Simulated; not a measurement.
# Al/MgO/Ti: conductance against the thickness of the layer, part 4 of 6

Aim: the conductance of Al/MgO/Ti junctions as the barrier thickens. The lower electrode is Al fcc(111), the upper one Ti hcp(0001); the barrier is MgO rock salt(111) (Mg and O faces). In the first transport cell, after relaxation, the nearest pair of electrode and barrier is Al–Mg at 2.94 Å, at a slant, at the lower face and Ti–O at 2.19 Å, at a slant, at the upper one. All share a net of side 2.857 Å, which strains the lower electrode by +0.0 %, the upper one by -2.5 % and the barrier by -4.9 %, against typed lattice constants near PBE's. The first steps treat the bulk electrodes alone.

PBE DFT, plane waves, PAW files (the session's first sound run).

So far, transmission at the Fermi level (a spin, zone mean): step 5 (the open system: T(E)) 7.7e-4. Also channels of the lower lead: step 5 1.37.

## 6. Conductance, atomic planes in the barrier 4, gap between the electrodes 7.62 Å

Level of this step: PBE DFT, plane waves, PAW files; ballistic transmission by layer matching between semi-infinite leads.

System of this step: Al/MgO/Ti. The cell holds 23 atoms: 8 Al, 2 Mg, 2 O and 11 Ti. Its edges and angles: a = 2.857 Å, b = 2.857 Å, c = 61.710 Å, α = 90.0°, β = 90.0°, γ = 120.0°. Regions: left electrode, 8 atoms (8 Al); barrier, 4 atoms (2 Mg and 2 O); right electrode, 11 atoms (11 Ti). Vacuum lies along c.

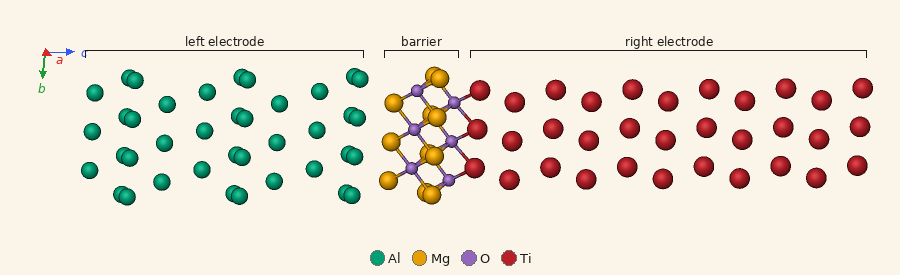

The cell of this step (aluminium teal, magnesium orange, oxygen purple, titanium red). 1×3×1 cells are drawn. Some periodic images of atoms are drawn too.

The conductance needs T(E) within ten thermal energies of the Fermi level, on steps under 1.5 kT, and a finer mesh (36×36), since the current can rest on few wavevectors.

input.yaml

```yaml
crystal:
  lattice:
    - [2.857, 0.0, 0.0]
    - [-1.4285, 2.4742345786, 0.0]
    - [0.0, 0.0, 61.709577174]
  atoms:
    - { symbol: Al, position: [0.66666667, 0.33333333, 0.1134345805] }
    - { symbol: Al, position: [0.0, 0.0, 0.1511511151] }
    - { symbol: Al, position: [0.33333333, 0.66666667, 0.1888676498] }
    - { symbol: Al, position: [0.66666667, 0.33333333, 0.2265841844] }
    - { symbol: Al, position: [0.0, 0.0, 0.2643007191] }
    - { symbol: Al, position: [0.33333333, 0.66666667, 0.3020172537] }
    - { symbol: Al, position: [0.66666667, 0.33333333, 0.3397337884] }
    - { symbol: Al, position: [0.0, 0.0, 0.3776072287] }
    - { symbol: Mg, position: [0.33333333, 0.66666667, 0.4171205554] }
    - { symbol: O, position: [0.66666667, 0.33333333, 0.4378690293] }
    - { symbol: Mg, position: [0.0, 0.0, 0.4580002426] }
    - { symbol: O, position: [0.33333333, 0.66666667, 0.4779191] }
    - { symbol: Ti, position: [0.66666667, 0.33333333, 0.5011580652] }
    - { symbol: Ti, position: [0.33333333, 0.66666667, 0.5389165245] }
    - { symbol: Ti, position: [0.66666667, 0.33333333, 0.5775441795] }
    - { symbol: Ti, position: [0.33333333, 0.66666667, 0.6161718345] }
    - { symbol: Ti, position: [0.66666667, 0.33333333, 0.6547994895] }
    - { symbol: Ti, position: [0.33333333, 0.66666667, 0.6934271445] }
    - { symbol: Ti, position: [0.66666667, 0.33333333, 0.7320547995] }
    - { symbol: Ti, position: [0.33333333, 0.66666667, 0.7706824545] }
    - { symbol: Ti, position: [0.66666667, 0.33333333, 0.8093101095] }
    - { symbol: Ti, position: [0.33333333, 0.66666667, 0.8479377645] }
    - { symbol: Ti, position: [0.66666667, 0.33333333, 0.8865654195] }
kpoints:
  mp_grid: { grid: [12, 12, 1] }
scf:
  occupations: { method: fermi_dirac, width: 0.1 }
  max_iter: 150
hamiltonian:
  xc: pbe
output:
  transmission:
    kmesh: [36, 36]
    e_range: [-0.26, 0.27]
    de: 0.0375
    leads: [[3, 4], [17, 19]]
```

Launch:

```sh
$ dft run input.yaml --threads 4 --pin off --max-ram 12288MiB --backend cpu --events-out ev --progress --plain --runs-dir out
```

Numbers of over 12 decimals in the logs are rounded to 6 here.

Log:

```text
[...]
Crystal: 23 atoms, lattice volume = 436.218 Å³
Basis set: ecut = 420 eV, 8583 PW (Γ)
Bands: 117, of which v1, the nominal top of the filled ones, is band 94 counted from 1 (93 counted from 0)
Symmetry: 6 space group operations
[...]
k-points: 19 of 144 (time reversal used)
[...]
SCF iter   1: F=—  HF=-36782.641334 eV  |F-HF|=—  |Δ(HF+E_count)|=         —  Δρ=7.80e-3  dr2=2.79e1  ethr=1.77e-3  ⟨swp⟩=11.1  Hψ=10385  notcnv=0  defer=1
[...]
SCF iter  10: F=-36782.549762 eV  HF=-36782.549762 eV  |F-HF|=1.06e-9  |Δ(HF+E_count)|=   2.81e-8  Δρ=8.58e-7  dr2=6.98e-9  ethr=5.32e-11  ⟨swp⟩=2.2  Hψ=4044  notcnv=0
SCF 1 converged in 10 iterations: F = -36782.549762 eV  dr2 = 6.98e-9
[...]
transmission: 525 of 5207 steps passed
transmission: 1042 of 5207 steps passed
[...]
transmission: 5207 of 5207 steps passed
SCF converged after 10 iterations
Free energy (F): -36782.549762 eV
[...]
Internal energy: -36781.956847 eV  (E = F + TS)
E sigma→0 (E₀):  -36782.253305 eV
Entropy (-TS):   -0.592915 eV (-25.779 meV/atom)
Fermi energy:    8.541308 eV
[...]
--- Band table (eV; the first three rows and the last of 19) ---
  k-point 0: bands = [... 90 lower, 8.9026, 8.9530, 9.0753, 9.1445, 9.3541, 9.3541, 9.3555, 9.3555, ... 19 higher]
  k-point 1: bands = [... 90 lower, 8.9275, 8.9744, 8.9862, 8.9967, 9.2005, 9.2110, 9.2791, 9.2919, ... 19 higher]
  k-point 2: bands = [... 90 lower, 8.6397, 8.7045, 8.7585, 8.8595, 8.8983, 9.0317, 9.1150, 9.2196, ... 19 higher]
  k-point 18: bands = [... 90 lower, 7.4365, 7.4418, 7.4775, 7.4811, 7.9077, 7.9536, 7.9762, 8.1532, ... 19 higher]
--- Transmission ---
  basis      : 61 plane waves across, 41 finite elements along
  points     : 127, standing for a mesh of 36 x 36
  filling    : by the input's occupations and mesh, since the crystals that have channels conduct as metals do. If one of these is a semiconductor, that mesh has misplaced its level
[...]
filled         : 17.9 meV under the level at which it is neutral
    channels       : 1.324846e0 a spin
    conductance    : 1.4560e15 S/m² at 300 K; may be off by some 0.0 % by where its bands' edges are placed, 3.0 % from the k-mesh, 0.5 % from the distance to neutral
    slowest decay  : 0.0222 /Å at (0.3056, 0.2778)
[...]
filled         : 37.6 meV under the level at which it is neutral
    channels       : 6.064815e-1 a spin
[...]
slowest decay  : 0.0219 /Å at (0.3889, 0.1667)
  junction   : crystal 0 to crystal 1, 15.84 to 39.91 Å
    transmission   : 7.685640e-3 a spin
    conductance    : 8.3941e12 S/m² at 300 K (8.8846e12 on every other point, 8.3333e12 on every other energy)
    error estimate : 0.7 % from the energy spacing and 0.1 % from band edges of the leads and from resonances (wavevectors taken as independent; lower de), 12.2 % from the k-mesh, 15.0 % from the steps of its leads' Hamiltonians or their offsets (lay more layers), 1.5 % from the distance to neutral
    resistance     : 1.1805e-1 Ω µm² beyond half of each lead's own
```

It took 2.1 min on 4 threads of Arm Neoverse V2, shared host; peak memory 1.7 GiB.

This step gave:

| Quantity | Value |
| --- | --- |
| free energy | -36782.5498 eV |
| Fermi energy | 8.541 eV |
| transmission at the Fermi level (a spin, zone mean) | 0.007686 |
| channels of the lower lead | 1.325 |
| channels of the upper lead | 0.6065 |
| ballistic conductance of the lower lead | 1.46e15 S/m² |
| ballistic conductance of the upper lead | 6.77e14 S/m² |
| junction conductance | 8.39e12 S/m² |
| error estimates by source, in the log's order | 0.7, 0.1, 12.2, 15, 1.5 % |
| resistance-area product beyond the leads | 0.1181 Ω um² |

One spin. The transmission, zone mean by energy, zero at the Fermi level:

```
energy (eV)  transmission, zone mean
     -0.260                  0.00749
     -0.223                  0.00804
     -0.185                   0.0110
     -0.147                  0.00715
     -0.110                  0.00904
     -0.072                  0.00854
     -0.035                  0.00724
      0.003                  0.00769
      0.040                  0.00802
      0.077                  0.00763
      0.115                  0.00717
      0.152                  0.00855
      0.190                  0.00878
      0.228                  0.00826
      0.265                  0.00980
```

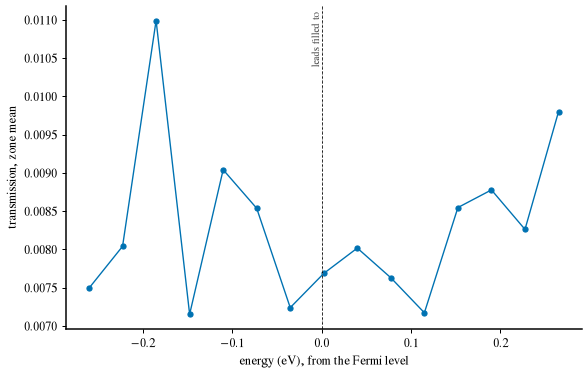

Transmission, zone mean, plotted against energy.

One spin. Table of open channels, zone mean by energy, zero at the Fermi level:

```
energy (eV)  lower lead  upper lead
     -0.260        1.28       0.481
     -0.223        1.27       0.537
     -0.185        1.30       0.590
     -0.147        1.28       0.583
     -0.110        1.29       0.597
     -0.072        1.31       0.616
     -0.035        1.32       0.560
      0.003        1.32       0.606
      0.040        1.34       0.639
      0.077        1.35       0.736
      0.115        1.35       0.815
      0.152        1.36       0.963
      0.190        1.39        1.08
      0.228        1.40        1.15
      0.265        1.43        1.31
```

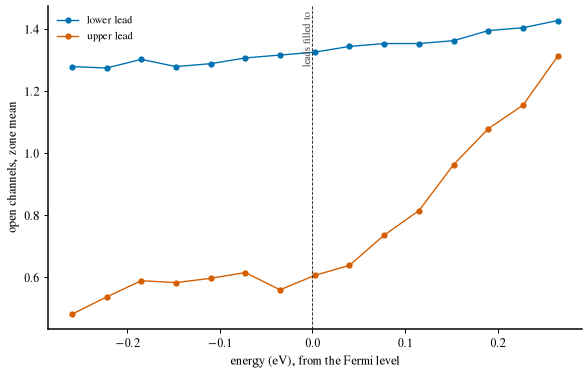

Open channels, zone mean, plotted against energy.

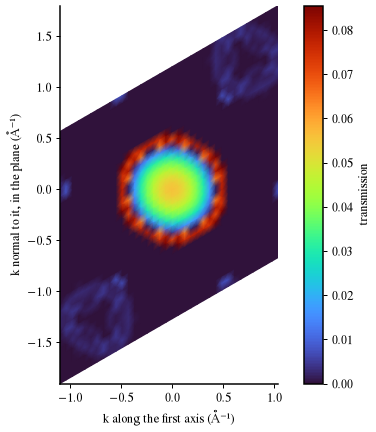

Transmission over k1 and k2. At 0.0025 eV from the Fermi level.

G = 8.4e12 S/m² (1/G = 0.119 Ω µm²). The largest error estimate is 15 %, from the leads' potential steps. In the worse lead the potential repeats within 12 meV, which the program lets pass, though it still puts 15 % of error on the junction's conductance through them. By hand, Landauer's formula with T at one energy: G = (e²/h) ΣT / A = 3.874e-5 S × 0.0154 / 7.069 Å² = 8.4e12 S/m², with T summed over both spins. The printed value averages T over the Fermi window and is 1.00 times this.

## 7. Conductance, 25 atoms

System of this step: Al/MgO/Ti. The cell holds 25 atoms: 8 Al, 3 Mg, 3 O and 11 Ti. Cell: a = 2.857 Å, b = 2.857 Å, c = 64.208 Å, α = 90.0°, β = 90.0°, γ = 120.0°. Regions: left electrode, 8 atoms (8 Al); barrier, 6 atoms (3 Mg and 3 O); right electrode, 11 atoms (11 Ti). Vacuum lies along c.

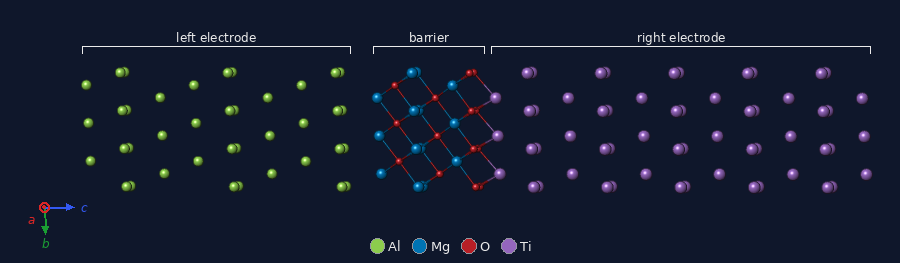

The cell of this step (aluminium green, magnesium blue, oxygen red, titanium purple). 1×3×1 cells are drawn. Some periodic images of atoms are drawn too.

Barrier layers are added or taken out in the middle, and the relaxed faces stay.

input.yaml

```yaml
crystal:
  lattice:
    - [2.857, 0.0, 0.0]
    - [-1.4285, 2.4742345786, 0.0]
    - [0.0, 0.0, 64.2081363408]
  atoms:
    - { symbol: Al, position: [0.66666667, 0.33333333, 0.1090204513] }
    - { symbol: Al, position: [0.0, 0.0, 0.145269306] }
    - { symbol: Al, position: [0.33333333, 0.66666667, 0.1815181607] }
    - { symbol: Al, position: [0.66666667, 0.33333333, 0.2177670154] }
    - { symbol: Al, position: [0.0, 0.0, 0.2540158701] }
    - { symbol: Al, position: [0.33333333, 0.66666667, 0.2902647248] }
    - { symbol: Al, position: [0.66666667, 0.33333333, 0.3265135795] }
    - { symbol: Al, position: [0.0, 0.0, 0.3629132342] }
    - { symbol: Mg, position: [0.33333333, 0.66666667, 0.4008889616] }
    - { symbol: O, position: [0.66666667, 0.33333333, 0.4208300411] }
    - { symbol: Mg, position: [0.0, 0.0, 0.4401778797] }
    - { symbol: O, position: [0.33333333, 0.66666667, 0.4596723542] }
    - { symbol: Mg, position: [0.66666667, 0.33333333, 0.4790913152] }
    - { symbol: O, position: [0.0, 0.0, 0.4982350614] }
    - { symbol: Ti, position: [0.33333333, 0.66666667, 0.5205697186] }
    - { symbol: Ti, position: [0.0, 0.0, 0.5568588665] }
    - { symbol: Ti, position: [0.33333333, 0.66666667, 0.5939833868] }
    - { symbol: Ti, position: [0.0, 0.0, 0.631107907] }
    - { symbol: Ti, position: [0.33333333, 0.66666667, 0.6682324273] }
    - { symbol: Ti, position: [0.0, 0.0, 0.7053569475] }
    - { symbol: Ti, position: [0.33333333, 0.66666667, 0.7424814677] }
    - { symbol: Ti, position: [0.0, 0.0, 0.779605988] }
    - { symbol: Ti, position: [0.33333333, 0.66666667, 0.8167305082] }
    - { symbol: Ti, position: [0.0, 0.0, 0.8538550285] }
    - { symbol: Ti, position: [0.33333333, 0.66666667, 0.8909795487] }
kpoints:
  mp_grid: { grid: [12, 12, 1] }
scf:
  occupations: { method: fermi_dirac, width: 0.1 }
  max_iter: 150
hamiltonian:
  xc: pbe
output:
  transmission:
    kmesh: [36, 36]
    e_range: [-0.26, 0.27]
    de: 0.0375
    leads: [[3, 4], [19, 21]]
```

Log:

```text
[...]
Crystal: 25 atoms, lattice volume = 453.880 Å³
Basis set: ecut = 420 eV, 8915 PW (Γ)
Bands: 127, of which v1, the nominal top of the filled ones, is band 102 counted from 1 (101 counted from 0)
Symmetry: 6 space group operations
[...]
k-points: 19 of 144 (time reversal used)
[...]
SCF iter   1: F=—  HF=-39276.708396 eV  |F-HF|=—  |Δ(HF+E_count)|=         —  Δρ=9.21e-3  dr2=5.58e1  ethr=1.77e-3  ⟨swp⟩=9.9  Hψ=11288  notcnv=0
[...]
SCF iter  10: F=-39276.558837 eV  HF=-39276.558837 eV  |F-HF|=9.53e-9  |Δ(HF+E_count)|=   1.45e-8  Δρ=1.26e-6  dr2=1.40e-8  ethr=4.90e-11  ⟨swp⟩=2.2  Hψ=4416  notcnv=0
SCF 1 converged in 10 iterations: F = -39276.558837 eV  dr2 = 1.40e-8
[...]
transmission: 573 of 5715 steps passed
transmission: 1150 of 5715 steps passed
[...]
transmission: 5715 of 5715 steps passed
SCF converged after 10 iterations
Free energy (F): -39276.558837 eV
[...]
Internal energy: -39275.965769 eV  (E = F + TS)
E sigma→0 (E₀):  -39276.262303 eV
Entropy (-TS):   -0.593067 eV (-23.723 meV/atom)
Fermi energy:    8.700252 eV
[...]
--- Band table (eV; the first three rows and the last of 19) ---
  k-point 0: bands = [... 98 lower, 9.0615, 9.1095, 9.2334, 9.3031, 9.5130, 9.5130, 9.5144, 9.5144, ... 21 higher]
  k-point 1: bands = [... 98 lower, 9.0870, 9.1227, 9.1451, 9.1556, 9.3589, 9.3699, 9.4371, 9.4504, ... 21 higher]
  k-point 2: bands = [... 98 lower, 8.7987, 8.8634, 8.9175, 9.0186, 9.0574, 9.1907, 9.2747, 9.3792, ... 21 higher]
  k-point 18: bands = [... 98 lower, 7.5956, 7.6006, 7.6365, 7.6400, 8.0667, 8.1126, 8.1355, 8.3124, ... 21 higher]
--- Transmission ---
  basis      : 61 plane waves across, 45 finite elements along
  points     : 127, standing for a mesh of 36 x 36
[...]
filled         : 17.9 meV under the level at which it is neutral
    channels       : 1.324846e0 a spin
[...]
slowest decay  : 0.0222 /Å at (0.3056, 0.2778)
[...]
filled         : 37.6 meV under the level at which it is neutral
    channels       : 6.064815e-1 a spin
[...]
slowest decay  : 0.0219 /Å at (0.3889, 0.1667)
  junction   : crystal 0 to crystal 1, 15.84 to 42.41 Å
    transmission   : 7.956693e-4 a spin
[...]
resistance     : 1.1627e0 Ω µm² beyond half of each lead's own
```

Run time: 2.2 min. Hardware: 4 threads; peak memory 1.9 GiB; 7.7 min of CPU time.

Numbers from this step:

```yaml
free_energy: -39276.5588 eV
fermi_energy: 8.700 eV
transmission_at_the_fermi_level_a_spin_zone_mean: 7.96e-4
junction_conductance: 8.59e11 S/m²
error_estimates_by_source_in_the_log_s_order: 0.5, 0.1, 8.9, 10, 3.8 %
resistance_area_product_beyond_the_leads: 1.163 Ω um²
```

One spin. Transmission, zone mean against energy, zero at the Fermi level:

```
energy (eV)  transmission, zone mean
     -0.260                   4.7e-4
     -0.223                   5.3e-4
     -0.185                   6.4e-4
     -0.147                   6.2e-4
     -0.110                   7.5e-4
     -0.072                   7.6e-4
     -0.035                   7.2e-4
      0.003                   8.0e-4
      0.040                   8.5e-4
      0.077                   8.1e-4
      0.115                   7.8e-4
      0.152                   9.0e-4
      0.190                   9.1e-4
      0.228                   8.4e-4
      0.265                   9.8e-4
```

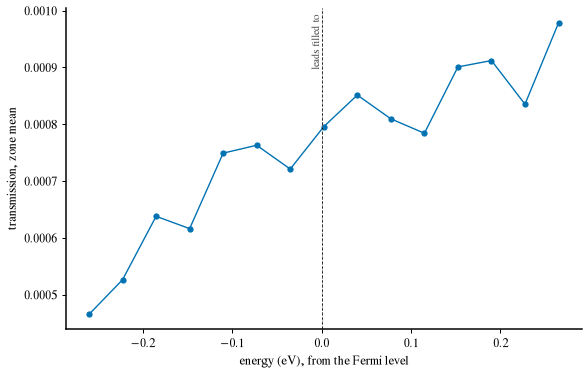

Transmission, zone mean against energy.

One spin. Open channels, zone mean against energy, zero at the Fermi level:

```
energy (eV)  lower lead  upper lead
     -0.260        1.28       0.481
     -0.223        1.27       0.537
     -0.185        1.30       0.590
     -0.147        1.28       0.583
     -0.110        1.29       0.597
     -0.072        1.31       0.616
     -0.035        1.32       0.560
      0.003        1.32       0.606
      0.040        1.34       0.639
      0.077        1.35       0.736
      0.115        1.35       0.815
      0.152        1.36       0.963
      0.190        1.39        1.08
      0.228        1.40        1.15
      0.265        1.44        1.31
```

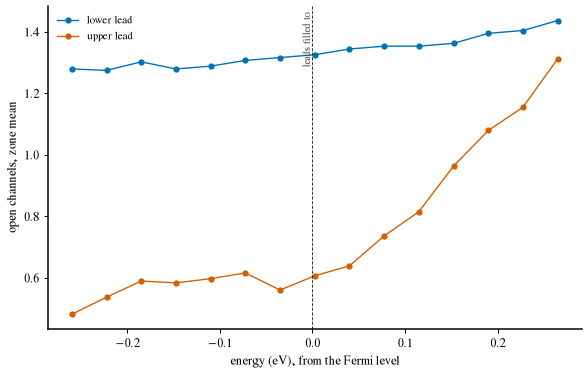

Open channels, zone mean against energy.

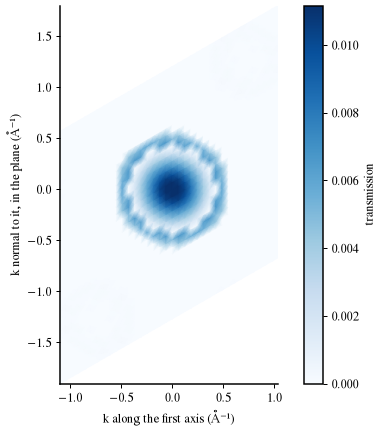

Transmission over k1 and k2. At 0.0025 eV from the Fermi level.

G = 8.6e11 S/m² (1/G = 1.16 Ω µm²), 0.10 times the step before of this kind. The largest error estimate is 10 %, from the leads' potential steps. In the worse lead the potential repeats within 12 meV, which the program lets pass, though it still puts 10 % of error on the junction's conductance through them.

## 8. Conductance, atomic planes in the barrier 8, gap between the electrodes 12.62 Å

System of this step: Al/MgO/Ti. The cell holds 27 atoms: 8 Al, 4 Mg, 4 O and 11 Ti. Its edges and angles: a = 2.857 Å, b = 2.857 Å, c = 66.707 Å, α = 90.0°, β = 90.0°, γ = 120.0°. Regions: left electrode, 8 atoms (8 Al); barrier, 8 atoms (4 Mg and 4 O); right electrode, 11 atoms (11 Ti). Vacuum lies along c.

Barrier layers are added or taken out in the middle, and the relaxed faces stay.

input.yaml

```yaml
crystal:
  lattice:
    - [2.857, 0.0, 0.0]
    - [-1.4285, 2.4742345786, 0.0]
    - [0.0, 0.0, 66.7066955076]
  atoms:
    - { symbol: Al, position: [0.66666667, 0.33333333, 0.1049369924] }
    - { symbol: Al, position: [0.0, 0.0, 0.1398281137] }
    - { symbol: Al, position: [0.33333333, 0.66666667, 0.174719235] }
    - { symbol: Al, position: [0.66666667, 0.33333333, 0.2096103563] }
    - { symbol: Al, position: [0.0, 0.0, 0.2445014777] }
    - { symbol: Al, position: [0.33333333, 0.66666667, 0.279392599] }
    - { symbol: Al, position: [0.66666667, 0.33333333, 0.3142837203] }
    - { symbol: Al, position: [0.0, 0.0, 0.3493199932] }
    - { symbol: Mg, position: [0.33333333, 0.66666667, 0.3858733056] }
    - { symbol: O, position: [0.66666667, 0.33333333, 0.4050674741] }
    - { symbol: Mg, position: [0.0, 0.0, 0.4236906221] }
    - { symbol: O, position: [0.33333333, 0.66666667, 0.4424549135] }
    - { symbol: Mg, position: [0.66666667, 0.33333333, 0.4611465198] }
    - { symbol: O, position: [0.0, 0.0, 0.4799108112] }
    - { symbol: Mg, position: [0.33333333, 0.66666667, 0.4986024176] }
    - { symbol: O, position: [0.66666667, 0.33333333, 0.5170291176] }
    - { symbol: Ti, position: [0.0, 0.0, 0.5385272102] }
    - { symbol: Ti, position: [0.66666667, 0.33333333, 0.5734571155] }
    - { symbol: Ti, position: [0.0, 0.0, 0.6091911035] }
    - { symbol: Ti, position: [0.66666667, 0.33333333, 0.6449250915] }
    - { symbol: Ti, position: [0.0, 0.0, 0.6806590795] }
    - { symbol: Ti, position: [0.66666667, 0.33333333, 0.7163930675] }
    - { symbol: Ti, position: [0.0, 0.0, 0.7521270556] }
    - { symbol: Ti, position: [0.66666667, 0.33333333, 0.7878610436] }
    - { symbol: Ti, position: [0.0, 0.0, 0.8235950316] }
    - { symbol: Ti, position: [0.66666667, 0.33333333, 0.8593290196] }
    - { symbol: Ti, position: [0.0, 0.0, 0.8950630076] }
kpoints:
  mp_grid: { grid: [12, 12, 1] }
scf:
  occupations: { method: fermi_dirac, width: 0.1 }
  max_iter: 150
hamiltonian:
  xc: pbe
output:
  transmission:
    kmesh: [36, 36]
    e_range: [-0.26, 0.27]
    de: 0.0375
    leads: [[3, 4], [21, 23]]
```

Log:

```text
[...]
Crystal: 27 atoms, lattice volume = 471.542 Å³
Basis set: ecut = 420 eV, 9259 PW (Γ)
Bands: 137, of which v1, the nominal top of the filled ones, is band 110 counted from 1 (109 counted from 0)
Symmetry: 6 space group operations
[...]
k-points: 19 of 144 (time reversal used)
[...]
channels       : 1.324846e0 a spin
[...]
slowest decay  : 0.0222 /Å at (0.3056, 0.2778)
[...]
filled         : 37.6 meV under the level at which it is neutral
    channels       : 6.064815e-1 a spin
[...]
slowest decay  : 0.0219 /Å at (0.3889, 0.1667)
  junction   : crystal 0 to crystal 1, 15.84 to 44.91 Å
    transmission   : 9.891685e-5 a spin
[...]
resistance     : 9.3319e0 Ω µm² beyond half of each lead's own
[key lines of the parts left out:]
SCF converged after 10 iterations
Free energy (F): -41770.570187 eV
Fermi energy:    8.847083 eV
```

The job ended after 2.5 min (4 threads; peak memory 2 GiB).

One spin. Transmission, zone mean against energy, zero at the Fermi level:

```
energy (eV)  transmission, zone mean
     -0.260                   4.3e-5
     -0.223                   5.3e-5
     -0.185                   6.6e-5
     -0.147                   7.2e-5
     -0.110                   8.4e-5
     -0.072                   8.8e-5
     -0.035                   9.0e-5
      0.003                   9.9e-5
      0.040                   1.1e-4
      0.077                   1.1e-4
      0.115                   1.1e-4
      0.152                   1.2e-4
      0.190                   1.2e-4
      0.228                   1.1e-4
      0.265                   1.2e-4
```

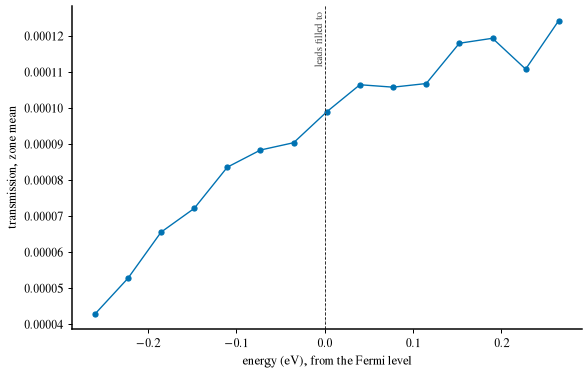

Transmission, zone mean, plotted against energy.

G = 1.1e11 S/m² (1/G = 9.33 Ω µm²), 0.12 times the step before of this kind. The largest error estimate is 6.5 %, from the leads' potential steps. In the worse lead the potential repeats within 12 meV, which the program lets pass, though it still puts 6.5 % of error on the junction's conductance through them.

[end of part 4 of 6]

[Logs are printed without paths, hosts, clocks, repeated set-up lines and the standing remarks that a program may print on its own settings, such as how far it seeks lower states.]

[Hosts, paths, dates, database ids (printed as entryN), source tags and the programs' standing remarks are cut or masked in the printed files.]
